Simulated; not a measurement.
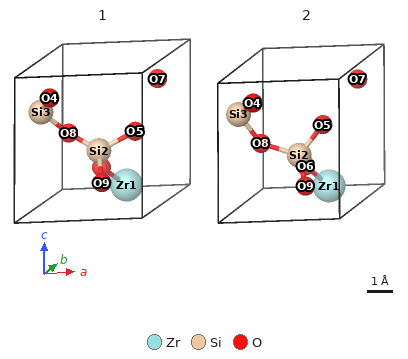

Two geometries of a crystal of ZrSi2O6 (a generated structure, set up in P1) (coarse preliminary run), drawn at one scale. One is the start of a relaxation, the other its converged end. The picture is a ball-and-stick view of the cell of the calculation, reduced to other axes, seen slightly off an axis. Lengths and directions refer to the drawn axes.

Level of theory: DFT PBE, scalar-relativistic, plane waves, PAW. Settings: plane-wave cutoff 420 eV; k-point mesh 4 × 4 × 2; occupations gaussian; smearing width 0.1 eV; no spin polarisation; cell and atoms relaxed; force threshold 0.025 eV/Å; at most 60 steps.

**Which geometry has the lower energy?**

Structure 2 is the relaxed one. Over 11 accepted moves (14 points after the start) the energy falls by 272 meV per atom. Largest force component: 11 eV/Å at the start, 0.011 eV/Å at the end. The pressure goes from −0.69 to −0.02 GPa. The line search rejected the trial step at point 8 of the run, counted from 0. The SCF was repeated twice at an unchanged geometry on a basis and grid sized afresh for the cell, which shifted the energy by 2.6 meV per atom at most. The largest move relative to the cell is that of O5, 0.56 Å along [−1 0 1]. Largest moves by element: O 0.56 Å, Zr 0.23 Å, Si 0.18 Å. The drawn cell changes as follows: a 5.277 → 5.010 Å (−5.1 %), b 5.675 → 5.581 Å (−1.7 %), c 6.157 → 5.903 Å (−4.1 %), α 89.7° → 88.4°, β 89.5° → 90.0°, γ 62.4° → 63.3°; the volume changes by −9.8 %. Among the contacts that change: Si2–O8 1.430 → 1.640 Å, Zr1–O4 2.132 → 1.957 Å, Zr1–O7 2.133 → 1.967 Å, Zr1–O6 2.068 → 1.957 Å. Among the angles between lasting bonds that change: Si2–O5–Si3 162.7° → 141.9°, O5–Si2–O8 121.2° → 108.4°, O5–Si2–O9 99.6° → 110.2°. The space group (tolerance 0.01 Å) goes from P1 (No. 1) to C2 (No. 5). Cost: 4.3 min on 1 thread of AMD EPYC (Zen 3), on a shared host, peak memory 0.45 GiB.
